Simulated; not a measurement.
Zr₁₂H: several calculations on one system

### Relaxation

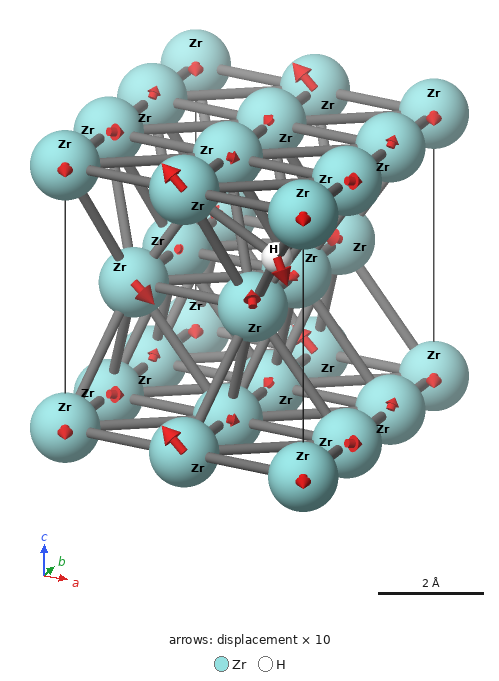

This is a relaxation of a defect cell of composition Zr12H. The starting structure is drawn; red arrows show the displacements, 10 times their true length.

A ball-and-stick model of the cell of the calculation, seen slightly off an axis.

It is an interstitial H in hcp Zr. The run was meant to prepare an end point of a later path (interstitial hop) calculation, from a guessed geometry; whether the relaxed structure still is that end point isn't judged here.

Theory: DFT PBE, scalar-relativistic, plane waves, PAW. Settings: plane-wave cutoff 420 eV; k-point mesh 3 × 2 × 3; occupations gaussian; smearing width 0.1 eV; no spin polarisation; atoms relaxed in a fixed cell; force threshold 0.03 eV/Å; at most 60 steps.

> Describe the change and its energy.

A Zr atom moves most: 0.068 Å roughly along [−3 −1 3]. By element the largest moves are Zr 0.068 Å, H 0.059 Å. The lattice vectors keep their values. Among the contacts that change: H–Zr 2.215 → 2.329 Å, Zr–Zr 3.230 → 3.301 Å, Zr–Zr 3.230 → 3.168 Å, H–Zr 2.241 → 2.291 Å. Bond angles that change, for instance: Zr–H–Zr 177.1° → 179.9°, Zr–H–Zr 89.7° → 92.2°, Zr–H–Zr 89.0° → 91.4°. After 4 accepted moves (6 points after the start) the energy has fallen by 45.1 meV per cell of the calculation. The largest force component goes from 0.3 to 0.019 eV/Å. The line search rejected the trial steps at points 1, 3 of the run, counted from 0.

Limits of the set-up: the k-point mesh may be coarse for a cell with partly filled bands; the periodic images lie only 5.1 Å apart, so the values are limited by the cell's size.

### Relaxation

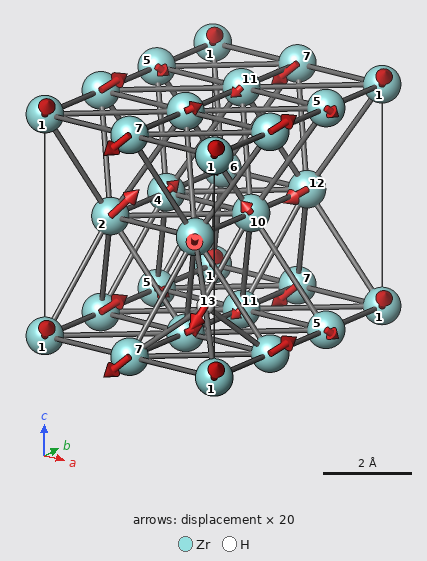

A relaxation of a defect cell of composition Zr₁₂H. The starting structure is drawn; red arrows show the displacements, magnified 20 times.

Style: ball-and-stick. Shown: the cell of the calculation, slightly off an axis.

It is an interstitial H in hcp Zr. The run was meant to prepare an end point of a later path (interstitial hop) calculation, from a guessed geometry; whether the relaxed structure still is that end point isn't judged here.

Level of theory: DFT PBE, scalar-relativistic, plane waves, PAW.

The input:
```yaml
crystal:
  lattice:
    - [6.46, 0.0, 0.0]
    - [-4.845, 8.391786, 0.0]
    - [0.0, 0.0, 5.14539]
  atoms:
    - { symbol: Zr, position: [0.0, 0.0, 0.0] }
    - { symbol: Zr, position: [0.16666667, 0.22222223, 0.5] }
    - { symbol: Zr, position: [0.0, 0.33333334, 0.0] }
    - { symbol: Zr, position: [0.16666667, 0.55555557, 0.5] }
    - { symbol: Zr, position: [1.0e-08, 0.66666668, 0.0] }
    - { symbol: Zr, position: [0.16666668, 0.88888891, 0.5] }
    - { symbol: Zr, position: [0.5, 0.0, 0.0] }
    - { symbol: Zr, position: [0.66666667, 0.22222223, 0.5] }
    - { symbol: Zr, position: [0.5, 0.33333334, 0.0] }
    - { symbol: Zr, position: [0.66666667, 0.55555557, 0.5] }
    - { symbol: Zr, position: [0.50000001, 0.66666668, 0.0] }
    - { symbol: Zr, position: [0.66666668, 0.88888891, 0.5] }
    - { symbol: H, position: [0.83487001, 0.11422493, 0.25514975] }
basis:
  ecutwfc: 420.0
kpoints:
  mp_grid: { grid: [3, 2, 3] }
hamiltonian:
  xc: pbe
scf:
  occupations: { method: gaussian, width: 0.1 }
  lower_state_search: "off"
relax:
  f_tol: 0.03
  max_steps: 60
  adjacent_minimum: "off"
```

Launched with:
```bash
dft run input.yaml --threads 4 --pin off --max-ram 10240MiB --backend cpu --events-out ev --progress --plain --runs-dir out
```

Q: Which element moves most?

A: Zirconium: up to 0.049 Å, against 0.035 Å for hydrogen.

Q: What happened in the run?

A: The atom that moves furthest is Zr2 (0.049 Å along [3 1 3]). By element the largest moves are Zr 0.049 Å, H 0.035 Å. The cell doesn't change. Among the contacts that change: Zr2–H13 2.244 → 2.314 Å, Zr1–Zr3 3.230 → 3.299 Å, Zr1–Zr7 3.230 → 3.291 Å, Zr1–Zr7 (another image) 3.230 → 3.170 Å. Bond angles that change, for instance: Zr3–H13–Zr8 90.0° → 87.8°. The energy falls by 42.0 meV per cell of the calculation in 3 accepted moves (5 points after the start). Largest force component: 0.29 eV/Å at the start, 0.014 eV/Å at the end. The line search rejected the trial steps at points 1, 3 of the run, counted from 0. Cost: 26 s on 4 threads of AMD EPYC 7R13 Processor (Zen 3), with other jobs on the host, peak memory 0.95 GiB.

Limits of the set-up: the k-point mesh may be coarse for a cell with partly filled bands; the periodic images lie only 5.1 Å apart, so the values are limited by the cell's size.

### Path

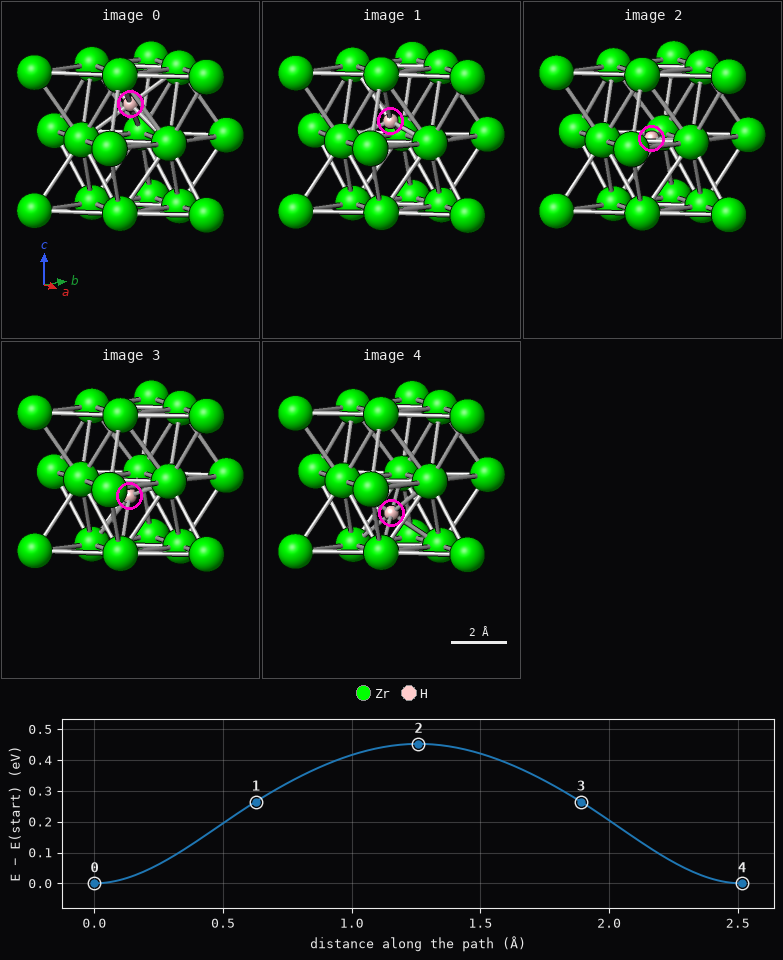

A search for the minimum-energy path of Zr with an interstitial H (13 atoms in the cell) by the nudged elastic band. Images are numbered from 0 (start) to 4 (end). The picture is a ball-and-stick view of the atoms within 4.9 Å of the middle of the path, seen slightly off an axis. The moving atom is ringed, with any periodic copies. Bonds to atoms that aren't drawn are left out.

Level of theory: DFT PBE, scalar-relativistic, plane waves, PAW.

Input
```yaml
crystal:
  lattice:
    - [6.46, 0.0, 0.0]
    - [-4.845, 8.391786, 0.0]
    - [0.0, 0.0, 5.14539]
  atoms:
    - { symbol: Zr, position: [0.00125881, -0.00222963, -0.00357225] }
    - { symbol: Zr, position: [0.17441931, 0.22405773, 0.49209583] }
    - { symbol: Zr, position: [0.00417733, 0.33785323, -0.00135529] }
    - { symbol: Zr, position: [0.16792451, 0.55721112, 0.49887688] }
    - { symbol: Zr, position: [0.00104958, 0.6682898, 0.00432001] }
    - { symbol: Zr, position: [0.16230846, 0.88622287, 0.50311367] }
    - { symbol: Zr, position: [0.4916343, -0.00207987, 0.00944346] }
    - { symbol: Zr, position: [0.66483303, 0.22432161, 0.50553342] }
    - { symbol: Zr, position: [0.50392967, 0.33575376, -0.00156247] }
    - { symbol: Zr, position: [0.66454335, 0.55363089, 0.4975063] }
    - { symbol: Zr, position: [0.49782249, 0.66494871, 0.00307523] }
    - { symbol: Zr, position: [0.66238684, 0.88419447, 0.50332099] }
    - { symbol: H, position: [0.83321482, 0.11111252, 0.75068812] }
basis:
  ecutwfc: 420.0
kpoints:
  mp_grid: { grid: [3, 2, 3] }
hamiltonian:
  xc: pbe
scf:
  occupations: { method: gaussian, width: 0.1 }
  lower_state_search: "off"
neb:
  images: 3
  f_tol: 0.05
  initial_path: idpp
  max_iterations: 80
  optimiser: lbfgs
  final_atoms:
    - { symbol: Zr, position: [0.00315819, -0.00215336, 0.00424854] }
    - { symbol: Zr, position: [0.1729789, 0.22457966, 0.50652001] }
    - { symbol: Zr, position: [0.00311365, 0.33824528, 0.00279603] }
    - { symbol: Zr, position: [0.16856697, 0.55766199, 0.50255839] }
    - { symbol: Zr, position: [0.00185405, 0.66870545, -0.00235565] }
    - { symbol: Zr, position: [0.16432778, 0.8868559, 0.49975135] }
    - { symbol: Zr, position: [0.49398354, -0.00184702, -0.00528688] }
    - { symbol: Zr, position: [0.66376997, 0.22483205, 0.49662937] }
    - { symbol: Zr, position: [0.50270081, 0.33586297, 0.0013802] }
    - { symbol: Zr, position: [0.66506351, 0.55402448, 0.50310776] }
    - { symbol: Zr, position: [0.49830841, 0.66504568, -0.0022035] }
    - { symbol: Zr, position: [0.66386044, 0.88443926, 0.4977573] }
    - { symbol: H, position: [0.83318386, 0.11130604, 0.25024684] }
  order_check: true
```

Command:
```bash
dft run input.yaml --threads 4 --pin off --max-ram 10240MiB --backend cpu --events-out ev --progress --plain --runs-dir out
```

**Describe the mechanism and the energy profile.**

The two ends have the same energy, and the highest point, image 2, lies 0.45 eV above the start. The H atom travels furthest, 2.57 Å from end to end, along −c, on a straight line. At the highest image its nearest neighbour (Zr) is 1.91 Å away, against 2.27 Å at the start, and the surrounding atoms stand up to 0.06 Å off the mean of their end positions. The band converged in 7 iterations, with a climbing image at the top.

Limits of the set-up: the k-point mesh may be coarse for a cell with partly filled bands; the periodic images lie only 5.1 Å apart, so the values are limited by the cell's size.
